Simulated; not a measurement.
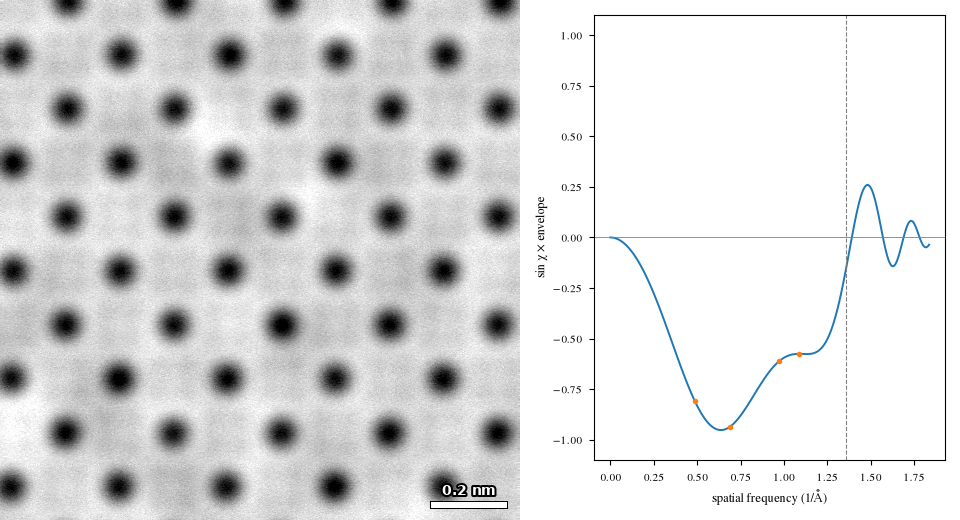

Phase-contrast TEM-like image of Pt (Fd-3m, No. 227) along [001]. Simulated in the weak-phase-object approximation with neutral-atom potentials: 300 kV, Cs = 20 µm, defocus −75 Å (negative is underfocus), defocus spread 12 Å, aperture 1.36 1/Å. Shot noise, a slight drift and the speckle of an amorphous layer were added. Structure: the end point of a relaxation with DFT, revPBE, plane waves (420 eV) with PAW, scalar-relativistic; the starting structure was generated, so it need not be a known form of this composition.

The plot gives the contrast transfer function, the aperture (dashed) and the crystal's spatial frequencies that carry visible contrast (dots).

Question: Do the atom columns appear dark or bright, and why?

Answer: Dark. With positive Cs and underfocus sin χ is negative over the pass band, so the strongest columns (Pt) come out darker than the background.

Question: What point resolution do these settings give, and which lattice spacings pass?

Answer: About 0.7 Å (0.66 |Cs|^(1/4) λ^(3/4) with λ = 0.0197 Å). The spacings that carry visible contrast are {220} at 2.06 Å, {400} at 1.45 Å, {440} at 1.03 Å, {620} at 0.92 Å.

Cost: the revPBE relaxation behind this (2 atoms in its input) took 7.8 s on 2 threads of Arm Neoverse V1. The host was shared with other jobs. The program was a development build.
